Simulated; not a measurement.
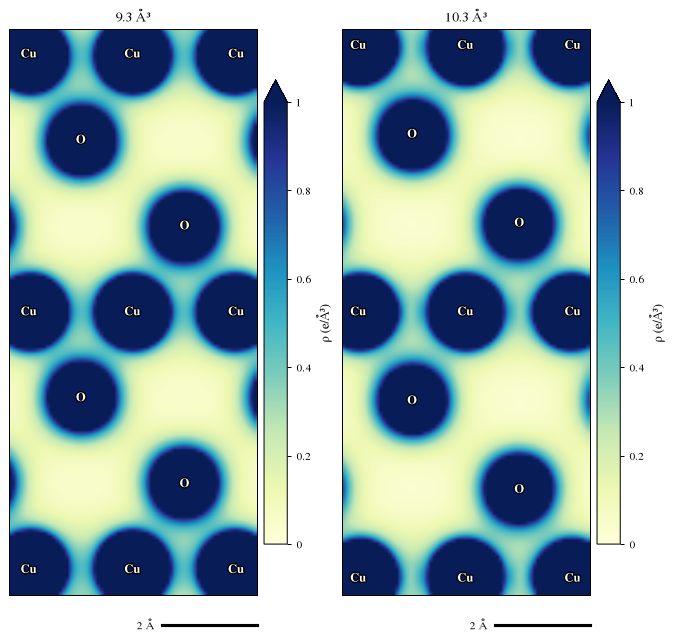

CuO. The valence charge density (pseudo) of cells scaled evenly to different volumes (given per atom above each panel), on the (110) plane of each (indices in the axes of the cell below), at one length scale and on one colour scale.

A generated structure, not necessarily the stable one; built by placing these elements on a known structure type.

Computed with an electronic-structure code, Kohn-Sham DFT of a periodic cell, PBE, built-in PAW.

In a PAW calculation such maps are meaningful between the atoms, not at the nuclei.

The largest cell:

```
CELL_PARAMETERS angstrom
3.24189 0.00000 0.00000
-1.62095 2.80756 0.00000
0.00000 0.00000 4.51840
ATOMIC_POSITIONS crystal
Cu 0.00000 0.00000 0.00000
Cu 0.00000 0.00000 0.50000
O 0.33333 0.66667 0.25000
O 0.66667 0.33333 0.75000
```

| volume (Å³/atom) | Cu–O contact in the plane (Å) | ρ at its midpoint (e/Å³) | pressure (GPa) | 
| --- | --- | --- | --- |
| 9.31 | 2.115 | 0.452 | 14.9 | 
| 9.51 | 2.130 | ? | ? | 
| 10.28 | 2.186 | 0.389 | −3.7 | 

Estimate the missing row, and compare with the calculation.

Over the known rows ln ρ falls by 2.11 per Å of Cu–O distance (the line through the two), which gives 0.438 e/Å³ at 2.130 Å; the calculation gives 0.437 e/Å³. For the pressure, a straight line in volume between the neighbouring rows gives 11.1 GPa; the calculation gives 10.3, lower because pressure rises ever faster on compression.

Time and hardware: 3 timed runs behind this (PBE single point; inputs of 4 atoms) needed 1.8 to 1.9 s of wall time each, on 2 threads of Intel Xeon Platinum 8488C (Sapphire Rapids). Launch command: `dft run input.yaml --threads 2 --pin off --max-ram 5120MiB --backend cpu --events-out ev --progress --plain --runs-dir out`. The hosts were shared, and the program was a development build.
